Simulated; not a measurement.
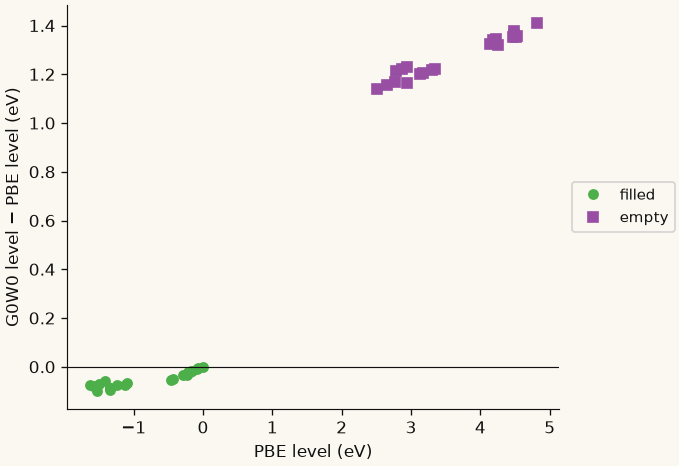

Change of each level from PBE to G0W0 against its PBE energy, both sets counted from their own valence top.

System: SnCl$_{2}$, space group R3m (No. 160), 3 atoms in the primitive cell, relaxed with r2SCAN+rVV10; a = 4.008 Å, c = 18.732 Å (hexagonal axes). Starting point: PBE, built-in PAW set, no spin polarisation, no spin-orbit coupling, 4×4×4 k mesh, 420 eV cutoff, fixed occupations. Many-body step: G0W0 with empty bands 259, screening cutoff 120 eV and frequency treatment contour deformation.

Question: What does G0W0 do to the gap?

Answer: Over the k points that were corrected, the smallest gap goes from 2.50 eV in PBE ((0.00, 0.25, −0.25) to L) to 3.64 eV in G0W0 ((0.00, 0.25, −0.25) to L), a change of +1.14 eV (+46 %).

Question: Is the correction a rigid shift of the empty levels?

Answer: Counted from the valence top, the lowest empty level moves by +1.23 eV at (0.00, 0.25, −0.25), +1.14 eV at L and +1.17 eV at F; over the 11 points that were corrected the shifts run from +1.14 to +1.23 eV: a spread of 0.09 eV on a mean of 1.19 eV, so one scissor shift describes this level well.

Question: What are the quasiparticle weights at the band edges?

Answer: The quasiparticle weight (renormalisation factor) lies between 0.75 and 0.80 for the top filled and first empty levels.

| k point | PBE direct gap (eV) | G0W0 direct gap (eV) |
| --- | --- | --- |
| (0.00, 0.25, −0.25) | 2.95 | 4.18 |
| L | 2.97 | 4.16 |
| F | 3.01 | 4.21 |

The k mesh is coarse (spacing up to 0.46 Å⁻¹), so the values aren't converged. Spin-orbit coupling is left out, which matters for Sn. The cell was built by a generator and needn't be a form met in nature. Bands, cutoffs and mesh are finite, so these values aren't at the basis limit.

Time and hardware: the run behind this (3 atoms in its input) took 2.9 min of wall time on 2 threads (processor not recorded). The program was a development build.
